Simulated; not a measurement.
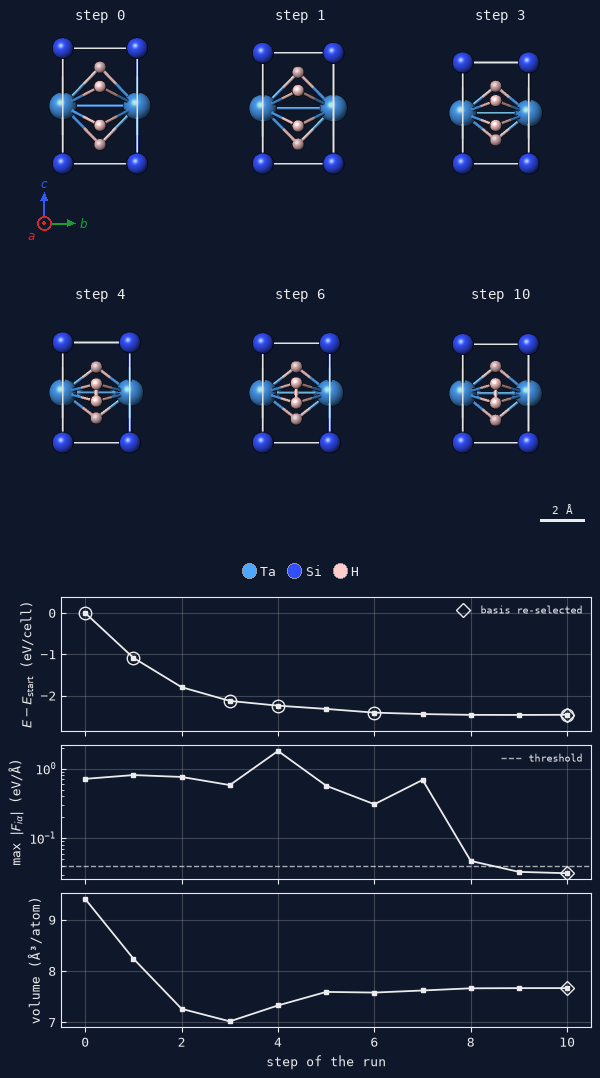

Frames of a relaxation of crystalline TaSiH₄ (a generated structure, set up in Pmmm) (coarse preliminary run), marked on the history of the run. A ball-and-stick model of the cell of the calculation, seen along the a axis.

All numbers below come from DFT PBE, scalar-relativistic, plane waves, PAW. Settings: plane-wave cutoff 420 eV; k-point mesh 6 × 6 × 4; occupations gaussian; smearing width 0.1 eV; no spin polarisation; cell and atoms relaxed; force threshold 0.04 eV/Å; at most 70 steps.

> Describe the path.

The largest moves relative to the cell, 0.32 Å, are those of H atoms. Ta and Si stay in place. Cell: a 3.079 → 3.332 Å (+8.2 %), b 3.437 → 3.034 Å (−11.7 %), c 5.334 → 4.551 Å (−14.7 %). Volume −18.5 %. Some distances before and after: H–H 1.797 → 0.890 Å, H–Ta 2.479 → 1.960 Å, Ta–Ta 3.437 → 3.034 Å, Si–Si 3.437 → 3.034 Å. Bond angles that change, for instance: Ta–H–Ta 137.5° → 157.7°, Ta–H–Ta 76.9° → 93.0°, Ta–H–Ta 87.8° → 101.4°. The space group stays Pmmm (No. 47). After 9 accepted moves (10 points after the start) the energy has fallen by 2.461 eV per cell of the calculation. The largest force component goes from 0.71 to 0.031 eV/Å. The pressure goes from −24.52 to −0.11 GPa. At 1 point the geometry stayed and the basis and grid were re-selected for the new cell (energy shift of 3.4 meV per cell of the calculation at most each time). Energy changes below include the shifts from bases selected anew. From step 0 to 1: H atoms move most (0.05 Å), volume −12.4 %, energy −1.084 eV per cell of the calculation. From step 1 to 3: H atoms move most (0.28 Å), volume −14.8 %, energy −1.042 eV per cell of the calculation. From step 3 to 4: H atoms move most (0.17 Å), volume +4.4 %, energy −0.115 eV per cell of the calculation. From step 4 to 6: H atoms move most (0.07 Å), volume +3.4 %, energy −0.169 eV per cell of the calculation. From step 6 to 10: H atoms move most (0.05 Å), volume +1.1 %, energy −52.3 meV per cell of the calculation.

```tsv
step	E − E(0), meV/atom	largest force component, eV/Å	pressure, GPa	volume, Å³/atom	note
0	0.00	0.7119	-24.52	9.407	
1	-180.60	0.8070	-17.31	8.243	
2	-298.96	0.7583	-1.67	7.264	
3	-354.26	0.5795	9.62	7.020	
4	-373.42	1.7913	9.22	7.330	
5	-386.57	0.5667	-1.77	7.595	
6	-401.52	0.3071	0.82	7.582	
7	-407.23	0.6872	2.57	7.622	
8	-410.49	0.0470	0.23	7.665	
9	-410.82	0.0328	-0.10	7.668	
10	-410.24	0.0313	-0.11	7.668	same geometry, new basis
```

The PBE cell relaxation behind this (6 atoms in its input) took 25 s of wall time on one thread of Arm Neoverse V2, with a peak memory of 0.35 GiB. Command: `dft run input.yaml --threads 1 --pin off --max-ram 2560MiB --backend cpu --events-out ev --progress --plain --runs-dir out`. The host was shared, so the time is rough. The program was a development build.
